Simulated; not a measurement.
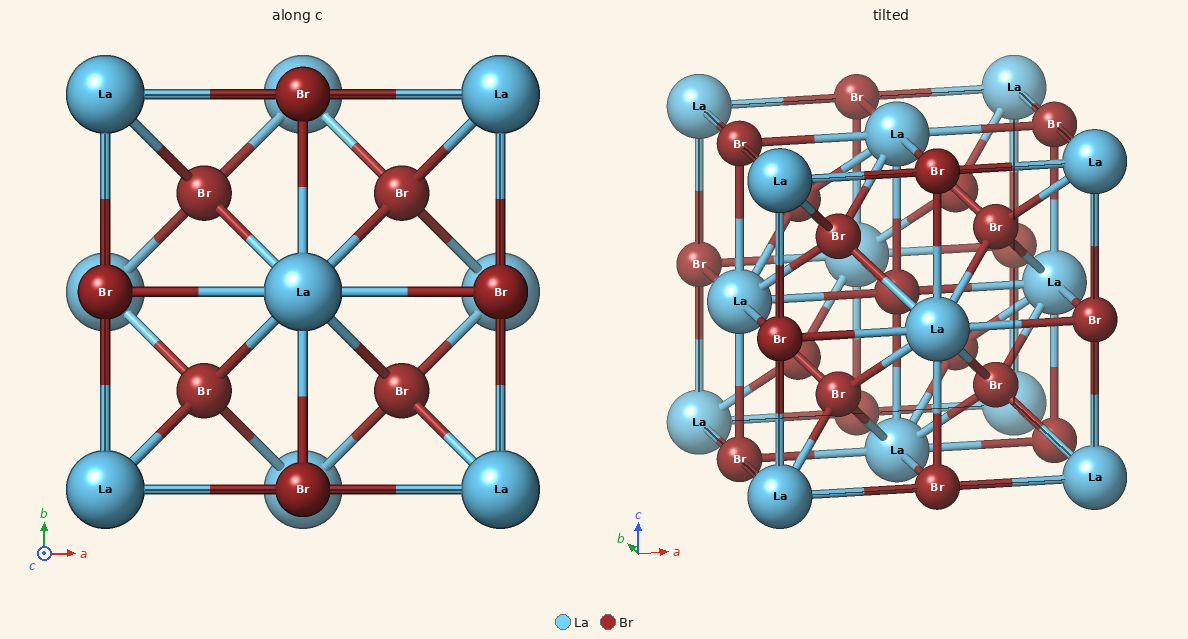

Ball-and-stick representation of a periodic structure, projected along the c axis and slightly off an axis. One conventional unit cell is framed, with atoms on its boundary repeated.

LaBr$_{3}$, space group Fm-3m (No. 225), a = 7.58 Å, b = 7.58 Å, c = 7.58 Å, α = 90.00°, β = 90.00°, γ = 90.00°.

Computed with DFT PBE, scalar-relativistic, plane waves, PAW. Settings: plane waves up to 420 eV, k-points about 0.18 Å⁻¹ apart, Gaussian smearing of 0.05 eV, no spin polarisation.

Is the electronic structure metallic or gapped?

Answer. A semiconductor at this level, with a gap of 1.79 eV on the k-mesh (the true edges may lie between mesh points, so the gap can be somewhat smaller).

Origin of the cell: a structure type filled with these elements by a generator (whether the compound takes this form wasn't checked). The atoms were relaxed in a fixed cell with DFT PBE, scalar-relativistic, plane waves, PAW.

Run time: the PBE elastic-constant run behind this (4 atoms in its input) took 47 s (wall time) on 2 threads of Arm Neoverse V2, with a peak memory of 0.52 GiB. The host was shared, and the program was a development build.
